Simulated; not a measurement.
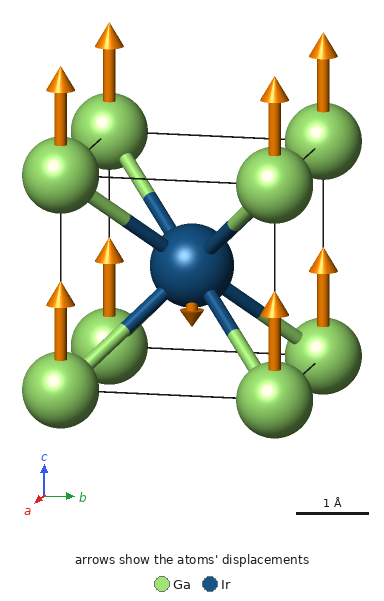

The lowest optical mode of solid GaIr (a generated structure), space group Pm-3m (No. 221), at the zone centre. The orange arrows are the displacements of the atoms (eigenvector over the root of the mass), of arbitrary overall length and sign. The picture is a ball-and-stick view of the cell of the calculation, seen slightly off an axis.

These are results of DFT PBE, scalar-relativistic, plane waves, PAW, not measurements.

The input:
```yaml
crystal:
  lattice:
    - [3.0575802423, 0.0, 0.0]
    - [0.0, 3.0575802423, 0.0]
    - [0.0, 0.0, 3.0575802423]
  atoms:
    - { symbol: Ga, position: [0.0, 0.0, 0.0] }
    - { symbol: Ir, position: [0.5, 0.5, 0.5] }
basis:
  ecutwfc: 420
kpoints:
  mp_grid: { grid: [20, 20, 20] }
hamiltonian:
  xc: pbe
scf:
  occupations: { method: fermi_dirac, width: 0.15 }
output:
  eigenvalues: true
phonons:
  method: dfpt
  eigenvectors: true
```

Launched with:
```bash
dft run input.yaml --threads 1 --pin off --max-ram 2560MiB --backend cpu --events-out ev --progress --plain --runs-dir out
```

The frequencies depend somewhat on the k-mesh and the smearing.

### Is the structure stable against all modes at this point?

Yes: this softest mode has a real frequency, and so have all others here. That speaks for this wave vector alone: the rest of the zone isn't judged here. This is the T₁u mode (triply degenerate; one member of the set is drawn) at 167 cm⁻¹, the only optical level, infrared-active by symmetry. The Ga sublattice moves against the Ir sublattice, along c; the kinetic energy is shared as Ga 73 %, Ir 27 %. In this calculation the crystal has no gap, so free carriers would screen its infrared response.

The PBE phonon run behind this needed 95 s of wall time on one thread of Arm Neoverse V2, with a peak memory of 1.4 GiB. The host was shared, and the program was a development build.
